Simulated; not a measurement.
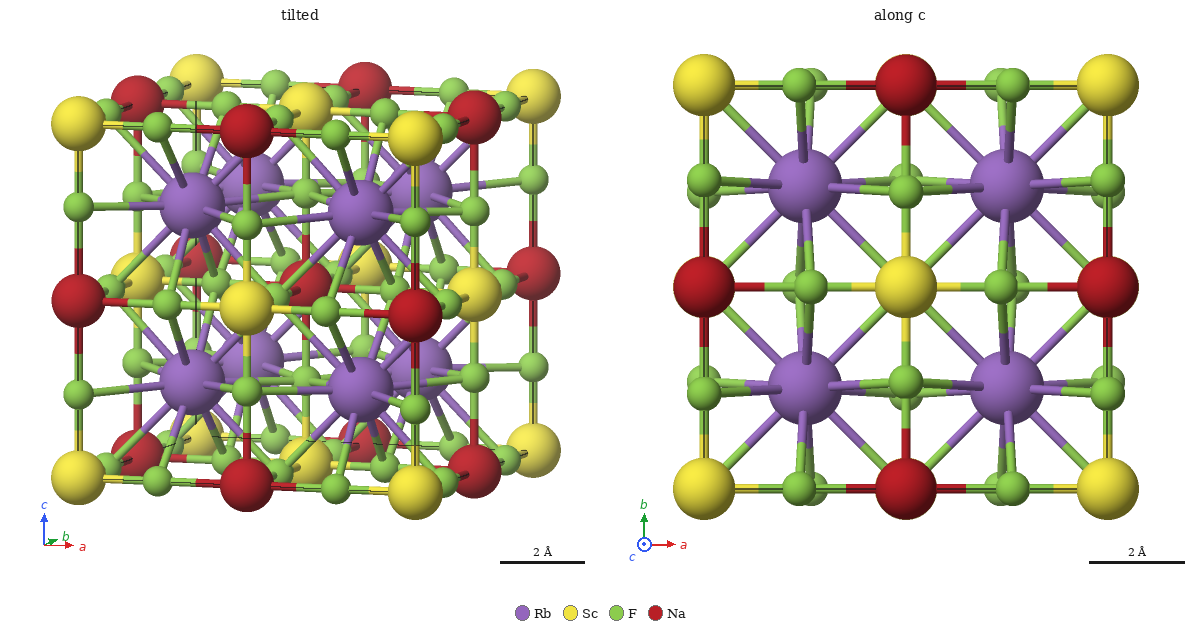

We look at a ball-and-stick model of the crystal slightly off an axis and along the c axis. The conventional unit cell is outlined; an atom on or near a face, edge or corner is repeated at each equivalent position. Cell: a = 8.57 Å, b = 8.57 Å, c = 8.57 Å, α = 90.00°, β = 90.00°, γ = 90.00°.

Origin of the cell: a generated cell, made by putting these elements into a known structure type (the compound may or may not exist in this form). The picture shows the end point of a geometry optimisation with DFT, PAW plane waves, r2SCAN.

Summary of the structure:

The structure is one of Rb₂NaScF₆. It is face-centred cubic, space group Fm-3m (No. 225). The structure is of the kind named double perovskite (elpasolite, K₂NaAlF₆ type). The cell comprises 4 formula units: 8 Rb, 4 Na, 4 Sc, 24 F. Rb is coordinated by twelve F in a cuboctahedral arrangement at about 3.0 Å. About every Sc there are six F in an octahedral arrangement at about 2.0 Å. Each F atom is coordinated by four Rb, one Sc and one Na in a distorted octahedral arrangement (about 3.0 Å to Rb, 2.0 Å to Sc, 2.3 Å to Na). About every Na there are six F in an octahedral arrangement at about 2.3 Å. With all bonds counted the structure is a three-dimensional framework. Leaving out the bonds to Na and Rb, what remains is separate ScF6 groups.

Electronic-structure method: unnamed code, DFT, PAW plane waves, r2SCAN. Parameters: wavefunction cutoff 500 eV, k-points about 0.25 Å⁻¹ apart, Fermi-Dirac smearing of 0.1 eV, no spin polarisation.

Is the electronic structure metallic or gapped?

An insulator at this level, with a gap of 7.82 eV on the k-mesh.

List the Bader charges.

Rb +0.91 e; Na +0.90 e; Sc +2.22 e; F -0.82 e.

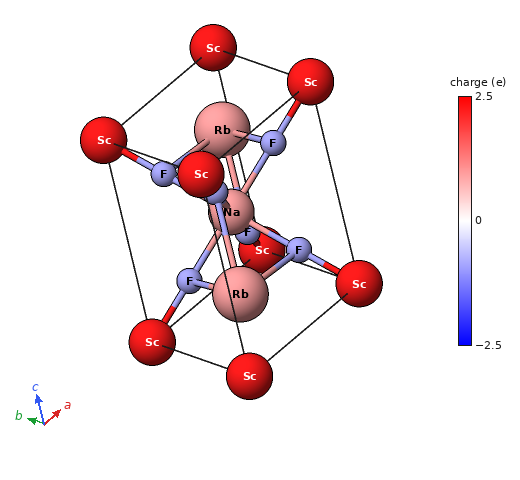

The atoms coloured by those charges. The run's cell of 10 atoms is drawn, so axes and origin can differ from the first picture.

Is the structure relaxed at this level of theory?

Yes. All forces vanish to within 0.01 eV/Å. The pressure is 0.0 GPa, close to zero.

Time and hardware: the run behind this (10 atoms in its input) took 80 s of wall time on 2 threads of Intel Xeon Platinum 8259CL (Skylake/Cascade Lake), with a peak memory of 0.98 GiB. Command: `dft run input.yaml --threads 2 --pin off --max-ram 3584MiB --backend cpu --events-out ev --progress --plain --runs-dir out`. The host was shared, so the time is rough. The program was a development build.
